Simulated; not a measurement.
System: KI.

```
CELL_PARAMETERS angstrom
3.86675 3.86675 0.00000
-4.06504 4.06504 0.00000
0.00000 0.00000 7.93179
ATOMIC_POSITIONS crystal
K 0.50000 0.50000 0.49414
K 0.00000 0.00000 0.99414
I 0.50000 0.00000 0.25586
I 0.00000 0.50000 0.75586
```

Space group Imm2; started from the zincblende prototype, which need not be the ambient phase; changed on purpose from its base cell (shear xy strain -5.0%).

These are results of DFT, PBE, plane waves, PAW, not measurements.

Q: Predict the valence pseudo-density and electron localisation function between the atoms.

A: K–I (3.44 Å): the density is about 0.1 e/Å³ at the midpoint, with its minimum of 0.08 e/Å³ about 1.5 Å from K; the ELF peaks at about 0.80 in the valence shell of I, 1.3 Å from its nucleus, and drops to about 0.05 between the two atoms (a largely ionic contact).

Q: Does the calculation give a band gap?

A: It is gapped, with a Kohn–Sham gap of 3.9 eV at the computed k-points (the band edges may lie off the mesh, which would make the gap smaller).

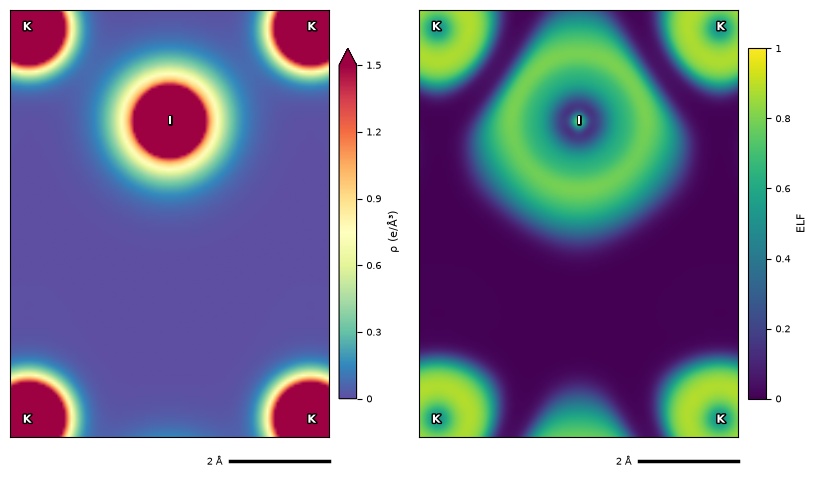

Computed valence pseudo-density and electron localisation function on the (100) plane of the conventional cell, in this order. 

In a PAW calculation such maps are meaningful between the atoms, not at the nuclei.

The PBE single point behind this (2 atoms in its input) needed 3.1 s of wall time on 4 threads of Intel Xeon Platinum 8259CL (Skylake/Cascade Lake), with a peak memory of 0.56 GiB. Launch command: `dft run input.yaml --threads 4 --pin off --max-ram 4608MiB --backend cpu --events-out ev --progress --plain --runs-dir out`. The host was shared, and the program was a development build.
